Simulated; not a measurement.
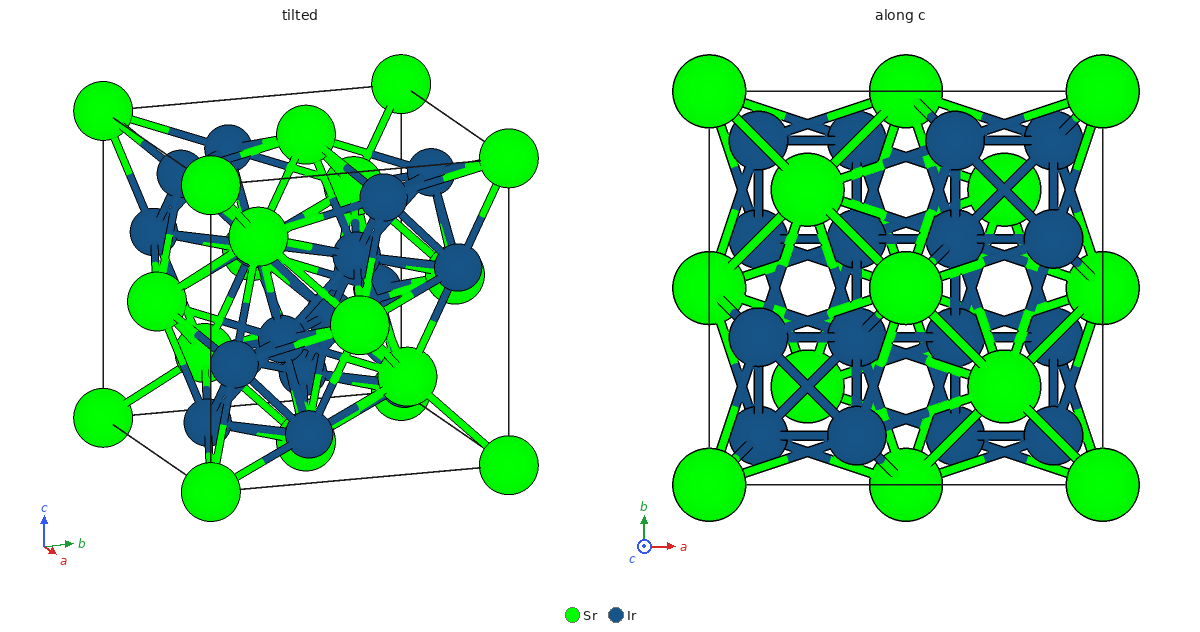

The crystal in a ball-and-stick representation, seen slightly off an axis and along the c axis. The parallelepiped is the conventional unit cell. Cell: a = 7.69 Å, b = 7.69 Å, c = 7.69 Å, α = 90.00°, β = 90.00°, γ = 90.00°.

The starting point was a structure type known for this compound. Earlier steps of the study, as a rule a relaxation of our own, may have changed the cell and positions, so they can lie some per cent off the listed ones. It was run through an electronic-structure code as a DFT input.

### What is this?

It has the composition SrIr$_{2}$. Space group: Fd-3m (No. 227). Lattice: face-centred cubic. Its structure type: cubic Laves phase (C15, MgCu₂ type). Atoms per cell: 24 (8 Sr, 16 Ir). Each Sr atom is coordinated by twelve Ir and four Sr (about 3.2 Å to Ir, 3.3 Å to Sr). Ir is surrounded by six Sr and six Ir (about 3.2 Å to Sr, 2.7 Å to Ir). The bonds build a three-dimensional framework.

Method used: DFT r2SCAN, scalar-relativistic, plane waves, PAW. It ran with plane-wave cutoff 500 eV, k-points about 0.24 Å⁻¹ apart, Gaussian smearing of 0.05 eV, no spin polarisation.

### Is the electronic structure metallic or gapped?

No gap: in this calculation bands cross the Fermi level.

### What charge does Bader's analysis assign to each element?

Sr +1.33 e; Ir -0.67 e.

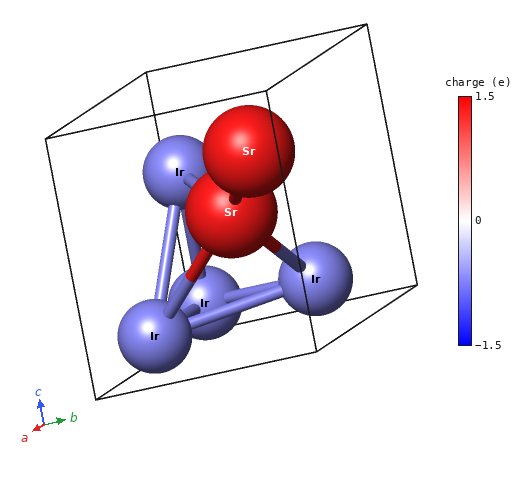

The atoms coloured by those charges. The run's cell of 6 atoms is drawn, so axes and origin can differ from the first picture.

### Does the calculation find this structure at rest?

Yes. All forces vanish to within 0.01 eV/Å. The pressure is 0.1 GPa, close to zero.

Cost: the r2SCAN single point behind this (6 atoms in its input) took 19 s on 4 threads of Intel Xeon Platinum 8488C (Sapphire Rapids), with a peak memory of 1 GiB. Launch command: `dft run input.yaml --threads 4 --pin off --max-ram 7168MiB --backend cpu --events-out ev --progress --plain --runs-dir out`. The host was shared with other jobs. The program was a development build.
